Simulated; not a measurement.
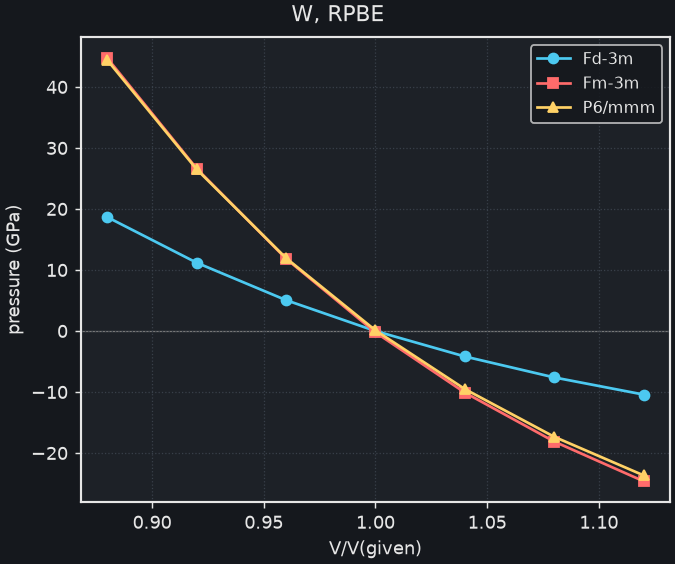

The plot gives the computed pressure against V/V(given), with one curve for each structure, for W.

Calculation: plane-wave DFT, scalar-relativistic PAW made under PBE with cores redone for the functional, no dispersion; the given relaxed cell is scaled uniformly, energy at zero smearing counts from the unscaled cell, pressure at the given Fermi-Dirac smearing is positive in compression. Level: RPBE, no spin polarisation.

| setting | value |
| --- | --- |
| wave cutoff | 420 eV |
| smearing width | 0.1 eV |

Settings that differ: Fd-3m: k mesh 11×11×11; Fm-3m: k mesh 15×15×15; P6/mmm: k mesh 9×9×13; V(given) differs: Fd-3m 25.25 Å³/atom, Fm-3m 16.67 Å³/atom, P6/mmm 16.77 Å³/atom.

Order the curves by fitted bulk modulus, smallest first.

Answer. Fd-3m 115, P6/mmm 266, Fm-3m 273 GPa.

For Fd-3m: read off the course of the pressure.

Answer. It falls from 18.65 GPa at V/V(given) 0.88 to −10.42 GPa at 1.12, and changes sign near 1.00.

For Fm-3m: read off the course of the pressure.

Answer. It falls from 44.69 GPa at V/V(given) 0.88 to −24.62 GPa at 1.12, and changes sign near 1.00.

For P6/mmm: read off the course of the pressure.

Answer. It falls from 44.37 GPa at V/V(given) 0.88 to −23.66 GPa at 1.12, and changes sign near 1.00.

Run times: 21 timed runs behind this (RPBE equation of state) needed 0.67 to 3.3 s of wall time each (median 0.92 s), on 2 threads of various Arm Neoverse and Intel Xeon processors. The hosts were shared, so the times are rough. The program was a development build.
